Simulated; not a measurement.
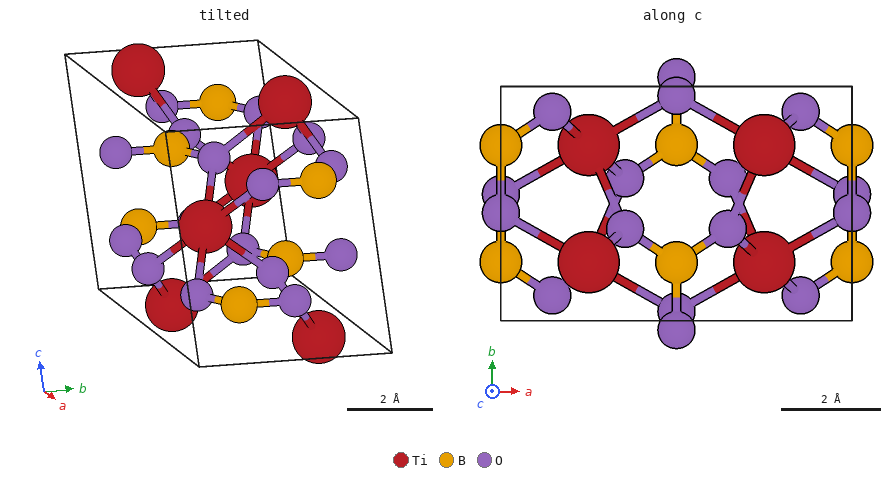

View slightly off an axis and along the c axis, drawn as a ball-and-stick model. The lines enclose the conventional unit cell; boundary atoms appear with their images. Cell: a = 8.10 Å, b = 4.76 Å, c = 5.75 Å, α = 90.00°, β = 118.17°, γ = 90.00°.

The cell started as a generated cell, made by putting these elements into a known structure type (the compound may or may not exist in this form). Relaxation method: unnamed code, DFT, PAW plane waves, r2SCAN+U.

### Caption:

The stoichiometry is TiBO3. The atoms follow space group C2/c (No. 15); the Bravais lattice is base-centred monoclinic. One cell contains 4 Ti, 4 B, 12 O, 20 atoms in all. The Ti atoms are each bonded to six O in an octahedral arrangement at about 2.1 Å. B is linked to three O in a trigonal planar arrangement at about 1.4 Å. The O atoms are each bonded to two Ti and one B in a distorted trigonal planar arrangement (about 2.1 Å to Ti, 1.4 Å to B). The bonds build a three-dimensional framework.

Run with DFT, PAW plane waves, r2SCAN+U and these settings: plane waves up to 500 eV, k-points about 0.35 Å⁻¹ apart, Fermi-Dirac smearing of 0.061 eV, U_eff = 6.41 eV on Ti d, U_eff = 2.59 eV on O p, collinear spins.

### Which atoms carry magnetic moments in this run, and how do they order?

The state reached is ferromagnetic. Sizes: Ti 0.8 μB; net moment 2.0 μB in the run's cell of 10 atoms.

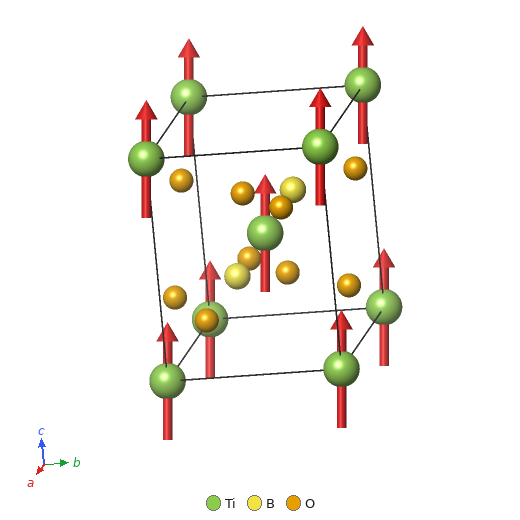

Site moments above 0.25 μB as arrows, small induced ones on non-metal atoms left out (red along the largest or up, blue against, purple across). The run's cell of 10 atoms is drawn in a reduced setting, so axes and origin can differ from the first picture.

### Predict the gap.

An insulator at this level, with a gap of 5.21 eV on the k-mesh.

### How charged are the atoms, by the Bader scheme?

Ti +2.33 e; B +2.46 e; O -1.60 e.

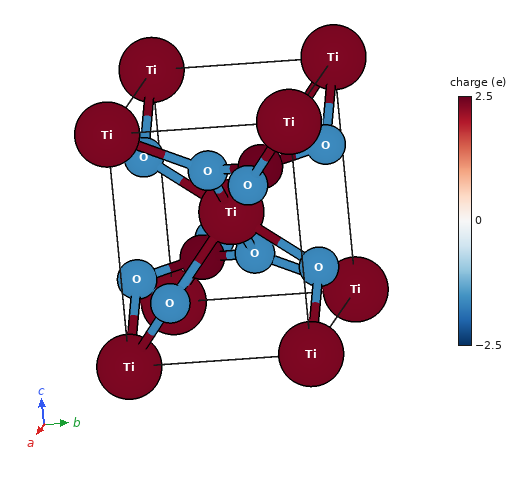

The atoms coloured by those charges. The run's cell of 10 atoms is drawn in a reduced setting, so axes and origin can differ from the first picture.

### Is the structure relaxed at this level of theory?

Yes. The largest force is 0.01 eV/Å. The pressure is 0.0 GPa, close to zero.

Run time: the run behind this (10 atoms in its input) took 33 min (wall time) on 2 threads (processor not recorded). The command was `dft run input.yaml --threads 2 --pin off --max-ram 4096MiB --backend cpu --events-out ev --progress --plain --runs-dir out`. The program was a development build.
